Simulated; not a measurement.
# Two runs on Zr3S2

System: Zr3S2 (C2/m, 5 atoms in the cell).
Method of run A: DFT PBE, scalar-relativistic, plane waves, PAW, no spin polarisation.

The structure was made by a generator, so it may or may not be a known phase. Text and figures count atoms from 1; the logs count them from 0 in places.

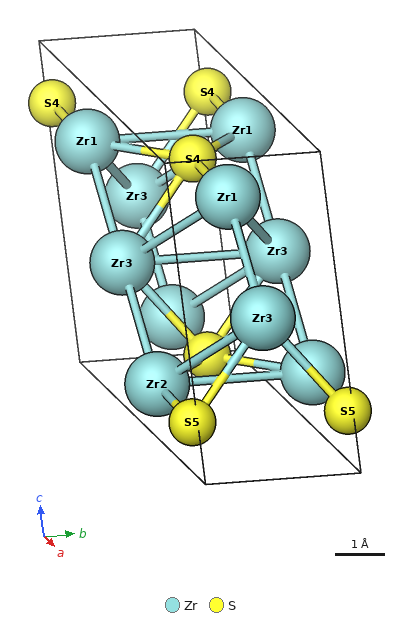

**Figure 1.** The structure as given in the input (ball-and-stick view of the cell 2 times as large as that of the calculation, set on its symmetry axes, seen slightly off an axis; atoms are numbered from 1 in the order of the input).

**Input, run A**
```yaml
crystal:
  lattice:
    - [4.8291096012, -1.6468399296, 0.0]
    - [4.8291096012, 1.6468399296, 0.0]
    - [-3.1371758171, 0.0, 5.9709666598]
  atoms:
    - { symbol: Zr, position: [0.3228105327, 0.3228105327, 0.8100275648] }
    - { symbol: Zr, position: [0.6771894673, 0.6771894673, 0.1899724352] }
    - { symbol: Zr, position: [0.5, 0.5, 0.5] }
    - { symbol: S, position: [0.0475096548, 0.0475096548, 0.8243320115] }
    - { symbol: S, position: [0.9524903452, 0.9524903452, 0.1756679885] }
basis:
  ecutwfc: 420
kpoints:
  mp_grid: { grid: [6, 6, 4] }
hamiltonian:
  xc: pbe
scf:
  occupations: { method: gaussian, width: 0.1 }
  lower_state_search: "off"
output:
  forces: true
  stress: true
  eigenvalues: true
```

Launched with:
```bash
dft run input.yaml --threads 1 --pin off --max-ram 2560MiB --backend cpu --events-out ev --progress --plain --runs-dir out
```

Hardware: 1 thread of Intel Xeon @ 2.70GHz, 189 GiB of memory available, shared host.

**Output, shortened to warnings, some set-up lines, iterations and results (run A)**
```
Basis set: ecut = 420 eV, 1883 PW (Γ), exchange–correlation on 72×72×96 points (8 copies of the dense FFT grid, shifted against one another)
Symmetry: 4 space group operations
k-points: 47 of 144
Initial density: superposition of atomic densities (neutral atoms: chi_scale 0, normalization atom), corrected by the library's trained network
[...]
SCF iter   1: F=—  HF=-14361.006938 eV  |F-HF|=—  |Δ(HF+E_count)|=         —  Δρ=7.71e-3  dr2=1.64e-1  ethr=1.77e-3  ⟨swp⟩=5.2  Hψ=5557  notcnv=0
SCF iter   2: F=—  HF=-14360.985283 eV  |F-HF|=—  |Δ(HF+E_count)|=   2.17e-2  Δρ=3.78e-3  dr2=2.56e-2  ethr=3.41e-4  ⟨swp⟩=1.0  Hψ=1740  notcnv=0
SCF iter   3: F=—  HF=-14360.981783 eV  |F-HF|=—  |Δ(HF+E_count)|=   3.50e-3  Δρ=1.33e-3  dr2=3.37e-3  ethr=5.34e-5  ⟨swp⟩=2.3  Hψ=1761  notcnv=0
SCF iter   4: F=—  HF=-14360.981370 eV  |F-HF|=—  |Δ(HF+E_count)|=   4.13e-4  Δρ=2.77e-4  dr2=7.21e-5  ethr=7.02e-6  ⟨swp⟩=2.0  Hψ=1815  notcnv=0
SCF iter   5: F=—  HF=-14360.981391 eV  |F-HF|=—  |Δ(HF+E_count)|=   2.08e-5  Δρ=5.52e-5  dr2=3.00e-6  ethr=1.50e-7  ⟨swp⟩=2.7  Hψ=2231  notcnv=0
SCF iter   6: F=—  HF=-14360.981391 eV  |F-HF|=—  |Δ(HF+E_count)|=   3.84e-7  Δρ=1.13e-5  dr2=1.84e-7  ethr=6.26e-9  ⟨swp⟩=2.3  Hψ=2067  notcnv=0
SCF iter   7: F=-14360.981391 eV  HF=-14360.981391 eV  |F-HF|=6.32e-9  |Δ(HF+E_count)|=   1.02e-9  Δρ=2.28e-6  dr2=1.01e-8  ethr=2.08e-10  ⟨swp⟩=6.0  Hψ=5110  notcnv=0
SCF 1 converged in 7 iterations: F = -14360.981391 eV  dr2 = 1.01e-8
SCF converged after 7 iterations
Free energy (F): -14360.981391 eV
Harris-Foulkes:  -14360.981391 eV  (|F-HF|=6.32e-9)
Internal energy: -14360.961220 eV  (E = F + TS)
E sigma→0 (E₀):  -14360.971305 eV
Entropy (-TS):   -0.020171 eV (-4.034 meV/atom)
Fermi energy:    14.142069 eV
--- Per-component energies (eV) ---
  E_band       = -238.259821
  E_kinetic    = 1221.795117
  E_local      = -2057.914545  (includes V_loc(G=0)·N_el)
  E_nonlocal   = 296.010682
  E_hartree    = 653.387047
  E_xc         = -683.539721
  E_vxc        = -753.840248  (∫ρ·V_xc dr)
  E_paw        = -10062.881487  (= ΣΔE_a)
  E_vpaw       = -251.084616  (= ΣTr[D̂ρ^β])
  E_aug_tail   = 0.000076  (compensation charges beyond the density's cutoff)
  E_ewald      = -3727.818391
  E_smearing   = -0.020171  (= −TS)
  E_closure    = 0.000000  (closes the sum)
  Σ components = -14360.981391   (vs F -14360.981391, Δ=0.00e0)
--- Forces (eV/Å), atoms counted from 1 ---
  atom   1  Zr    -0.05471555     0.00000000     0.00360267
  atom   2  Zr     0.05471555     0.00000000    -0.00360267
  atom   3  Zr     0.00000000     0.00000000     0.00000000
  atom   4  S      0.00079452     0.00000000     0.01768381
  atom   5  S     -0.00079452     0.00000000    -0.01768381
  max |Σ_I F_I| component: 7.05e-18 eV/Å
--- Stress (GPa, compression-positive) ---
        0.164109       0.000000       0.162560
        0.000000      -0.263835       0.000000
        0.162560       0.000000      -0.132080
  P = ⅓ Tr σ = -0.0773 GPa (-0.773 kbar)
```

The input of run B differs as follows (lines with − go, lines with + come):
```diff
-    - { symbol: Zr, position: [0.3228105327, 0.3228105327, 0.8100275648] }
-    - { symbol: Zr, position: [0.6771894673, 0.6771894673, 0.1899724352] }
-    - { symbol: Zr, position: [0.5, 0.5, 0.5] }
+    - { symbol: Zr, position: [0.3228105327, 0.3228105327, 0.8100275648], spin: 1.0 }
+    - { symbol: Zr, position: [0.6771894673, 0.6771894673, 0.1899724352], spin: 1.0 }
+    - { symbol: Zr, position: [0.5, 0.5, 0.5], spin: 1.0 }
+  populations: true
+magnetization:
+  spin_polarized: true
```

How does run B compare with run A?

The energy is the same within 0.01 meV per atom. With spin allowed, the absolute moment of the cell comes to 0.00 μB. The SCF takes 15 iterations against 7. On the same kind of shared host run B took about 3.7 times as long. The two runs start from different initial densities, which also moves the count.

**Output, shortened to warnings, some set-up lines, iterations and results (run B)**
```
WARN: the starting moments were not kept: the SCF closed with an absolute magnetisation of 3.1e-5 μB, where they sum to 3 μB in size (3 sites). That is at most 0.1 of that sum. Measured as dr2_m measures the in/out step, that magnetisation stands 4.8e-11 eV from none, at or under the dr2_threshold of 1.0e-7 eV: it is no larger than a step whose dr2_m would equal this threshold. The system may …
Basis set: ecut = 420 eV, 1883 PW (Γ), exchange–correlation on 72×72×96 points (8 copies of the dense FFT grid, shifted against one another)
Symmetry: 4 space group operations
k-points: 47 of 144
Initial density: superposition of atomic densities (chi_scale 0.1, normalization cell, long waves kept (reshape's long-wave potential 0.05 eV rms))
[...]
SCF iter   1: F=—  HF=-14362.242206 eV  |F-HF|=—  |Δ(HF+E_count)|=         —  Δρ=4.23e-2 (↑3.51e-2 ↓4.23e-2)  dr2=9.03e0  dr2_m=7.59e-1  M=0.718 μB ∫|m|=0.828 μB  β_m=0.30  …
SCF iter   2: F=—  HF=-14361.554625 eV  |F-HF|=—  |Δ(HF+E_count)|=   6.88e-1  Δρ=2.94e-2 (↑2.52e-2 ↓2.94e-2)  dr2=3.93e0  dr2_m=4.11e-1  M=0.593 μB ∫|m|=0.681 μB  β_m=0.30  …
SCF iter   3: F=—  HF=-14360.970040 eV  |F-HF|=—  |Δ(HF+E_count)|=   5.85e-1  Δρ=1.80e-2 (↑1.80e-2 ↓1.65e-2)  dr2=4.20e-1  dr2_m=2.25e-1  M=0.494 μB ∫|m|=0.559 μB  β_m=0.30  …
SCF iter   4: F=—  HF=-14360.929250 eV  |F-HF|=—  |Δ(HF+E_count)|=   4.08e-2  Δρ=1.33e-2 (↑1.33e-2 ↓1.12e-2)  dr2=6.20e-2  dr2_m=1.22e-1  M=0.420 μB ∫|m|=0.468 μB  β_m=0.30  …
SCF iter   5: F=—  HF=-14360.944334 eV  |F-HF|=—  |Δ(HF+E_count)|=   1.51e-2  Δρ=9.28e-3 (↑9.28e-3 ↓8.52e-3)  dr2=2.00e-2  dr2_m=6.64e-2  M=0.364 μB ∫|m|=0.403 μB  β_m=0.30  …
[... 6 lines ...]
SCF iter  12: F=—  HF=-14360.981389 eV  |F-HF|=—  |Δ(HF+E_count)|=   6.77e-6  Δρ=2.06e-5 (↑2.06e-5 ↓1.69e-5)  dr2=6.87e-7  dr2_m=2.63e-7  M=0.003 μB ∫|m|=0.003 μB  β_m=0.98  …
SCF iter  13: F=-14360.981391 eV  HF=-14360.981391 eV  |F-HF|=5.76e-9  |Δ(HF+E_count)|=   1.53e-6  Δρ=3.79e-6 (↑3.38e-6 ↓3.79e-6)  dr2=2.53e-8  dr2_m=7.77e-9  M=0.000 μB …
SCF iter  14: F=-14360.981391 eV  HF=-14360.981391 eV  |F-HF|=2.62e-9  |Δ(HF+E_count)|=   3.36e-8  Δρ=1.00e-6 (↑8.78e-7 ↓1.00e-6)  dr2=4.83e-9  dr2_m=4.77e-10  M=0.000 μB …
SCF iter  15: F=-14360.981391 eV  HF=-14360.981391 eV  |F-HF|=3.64e-12  |Δ(HF+E_count)|=   1.06e-9  Δρ=2.74e-7 (↑2.60e-7 ↓2.74e-7)  dr2=1.50e-10  dr2_m=4.56e-11  M=0.000 μB …
SCF 1 converged in 15 iterations: F = -14360.981391 eV  dr2 = 1.50e-10
SCF converged after 15 iterations
Magnetization: 0.0000 μB (24.0000 up, 24.0000 down)
Absolute magnetization: 0.0000 μB (∫|ρ↑−ρ↓|, with the PAW one-centre terms)
Spin contamination: 0.0000 ħ² per cell (⟨S²⟩ above its minimum at these occupations)
Per-site moments (μB) at R_I (Å): [(5.77139161515799e-6, 1.1096443717466264), (5.771391615085786e-6, 1.1096443717466267), (-1.5671414539602867e-6, 1.0736474075048943), (-9.873319743508883e-7, 1.0736474075048943), (-9.87331974422609e-7, 1.0736474075048943)]
Free energy (F): -14360.981391 eV
Harris-Foulkes:  -14360.981391 eV  (|F-HF|=3.64e-12)
Internal energy: -14360.961220 eV  (E = F + TS)
E sigma→0 (E₀):  -14360.971305 eV
Entropy (-TS):   -0.020171 eV (-4.034 meV/atom)
Fermi energy:    14.142067 eV
--- Per-component energies (eV) ---
  E_band       = -238.259805
  E_kinetic    = 1221.795125
  E_local      = -2057.914334  (includes V_loc(G=0)·N_el)
  E_nonlocal   = 296.010625
  E_hartree    = 653.386872
  E_xc         = -683.539754
  E_vxc        = -753.840286  (∫ρ·V_xc dr)
  E_paw        = -10062.881439  (= ΣΔE_a)
  E_vpaw       = -251.084557  (= ΣTr[D̂ρ^β])
  E_aug_tail   = 0.000076  (compensation charges beyond the density's cutoff)
  E_ewald      = -3727.818391
  E_smearing   = -0.020171  (= −TS)
  E_closure    = -0.000000  (closes the sum)
  Σ components = -14360.981391   (vs F -14360.981391, Δ=0.00e0)
--- Forces (eV/Å), atoms counted from 1 ---
  atom   1  Zr    -0.05467823     0.00000000     0.00352921
  atom   2  Zr     0.05467823     0.00000000    -0.00352921
  atom   3  Zr     0.00000000     0.00000000     0.00000000
  atom   4  S      0.00079610     0.00000000     0.01768848
  atom   5  S     -0.00079610     0.00000000    -0.01768848
  max |Σ_I F_I| component: 1.08e-19 eV/Å
--- Stress (GPa, compression-positive) ---
        0.164112       0.000000       0.162537
        0.000000      -0.263953       0.000000
        0.162538       0.000000      -0.132025
  P = ⅓ Tr σ = -0.0773 GPa (-0.773 kbar)
--- Löwdin populations: 5 sites ---
  site symbol       q [e]    m [muB]
     0     Zr     11.7567     0.0000
     1     Zr     11.7567     0.0000
     2     Zr     11.8684    -0.0000
     3      S      6.1112    -0.0000
     4      S      6.1112    -0.0000
  spilling = 0.008247 (of n_electrons = 48.000000)
```

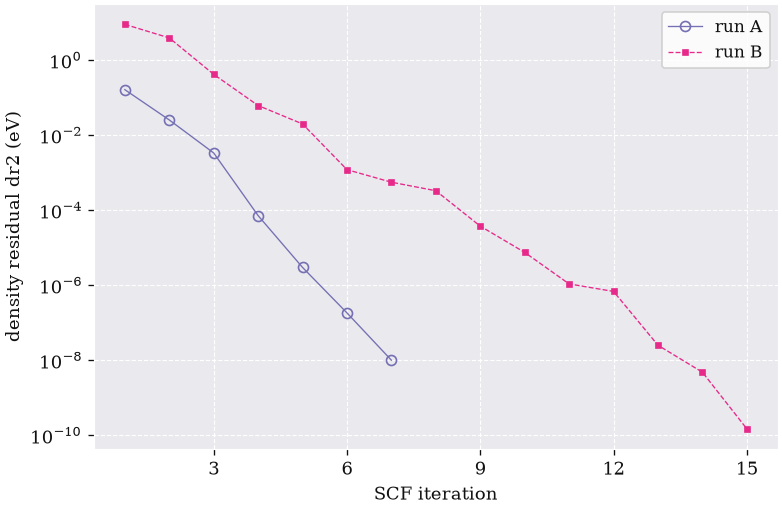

**Figure 2.** Convergence of the two runs: density residual dr2 against the SCF iteration. Run A takes 7 iterations in all, and run B takes 15.

**The two runs side by side**

```tsv
quantity	run A	run B
outcome	converged	converged
free energy per atom (eV)	−2872.1963	−2872.1963
energy per atom, smearing taken to zero (eV)	−2872.1943	−2872.1943
gap on the mesh (eV)	0.00	0.00
pressure (GPa)	−0.08	−0.08
largest force (eV/Å)	0.055	0.055
SCF iterations	7	15
irreducible k-points	47	47
plane waves at Γ	1883	1883
net moment of the cell (μB)	–	0.00
absolute moment of the cell (μB)	–	0.00
wall time (shared host)	7.8 s	29 s
```

For run B: Warnings: starting moments were lost or changed.
